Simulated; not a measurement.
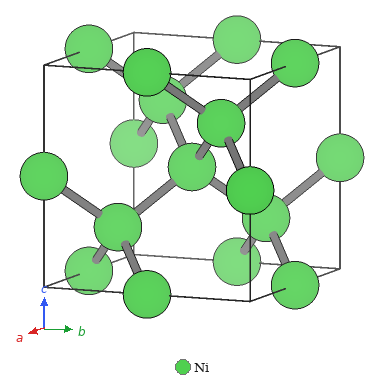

System: Ni, space group Fd-3m (No. 227). The picture shows the conventional cell.

Structure:
```
Ni
1.0
     0.00000    2.51310    2.51310
     2.51310    0.00000    2.51310
     2.51310    2.51310    0.00000
Ni
2
Cartesian
  0.6283 0.6283 0.6283
  4.3979 4.3979 4.3979
```

One of the inputs:
```
crystal:
  lattice:
    - [0.0, 2.4791373038, 2.4791373038]
    - [2.4791373038, 0.0, 2.4791373038]
    - [2.4791373038, 2.4791373038, 0.0]
  atoms:
    - { symbol: Ni, position: [0.125, 0.125, 0.125], spin: 0.93 }
    - { symbol: Ni, position: [0.875, 0.875, 0.875], spin: 0.93 }
hamiltonian:
  xc: r2scan
  pseudopotentials:
    kind: paw
    paw:
      Ni: "pseudopotentials/Ni.paw"
basis:
  ecutwfc: 500
  fft_grid_basis: typed
kpoints:
  mp_grid: { grid: [12, 12, 12], shift: [0, 0, 0] }
magnetization:
  spin_polarized: true
scf:
  occupations: { method: fermi_dirac, width: 0.05 }
  lower_state_search: "off"
output:
  stress: true
```

Command:
```bash
dft run input.yaml --threads 1 --pin off --max-ram 3584MiB --backend cpu --events-out ev --progress --plain --runs-dir out
```

How it was computed, with an electronic-structure code: plane-wave DFT, scalar-relativistic PAW made under PBE with cores redone for the functional, no dispersion; the given relaxed cell is scaled uniformly, energy at zero smearing counts from the unscaled cell, pressure at the given Fermi-Dirac smearing is positive in compression. Level: r2SCAN, spin-polarised. The state reached is ferromagnetic.

```csv
setting,value
wave cutoff,500 eV
smearing width,0.05 eV
k mesh,12×12×12
```

V(given) is 15.87 Å³/atom.

What does the calculation give for the energy change per atom against V/V(given)? The V/V(given) takes the values 0.88, 0.92, 0.96, 1.00, 1.04, 1.08, 1.12.

A third-order Birch–Murnaghan fit gives V0 = 15.85 Å³/atom, B0 = 99.5 GPa and B′ = 5.3. The energy change per atom is 90.84 meV at V/V(given) 0.88 and 56.94 meV at 1.12; the lowest computed point is at V/V(given) 1.00 (0.00 meV), and no other minimum shows.

| V/V(given) | energy change per atom (meV) |
| --- | --- |
| 0.88 | 90.84 |
| 0.92 | 36.47 |
| 0.96 | 8.03 |
| 1.00 | 0.00 |
| 1.04 | 7.71 |
| 1.08 | 27.61 |
| 1.12 | 56.94 |

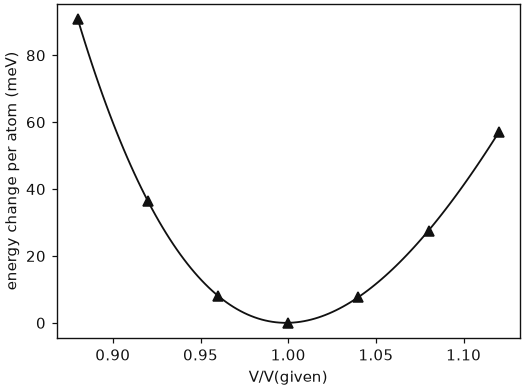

Keep in mind: search for a lower magnetic state is off.

Run times: 7 timed runs behind this (r2SCAN equation of state; inputs of 2 atoms) needed 27 to 53 s of wall time each (median 42 s), on one thread of Intel Xeon Platinum 8259CL (Skylake/Cascade Lake). The hosts were shared with other jobs. The program was a development build.
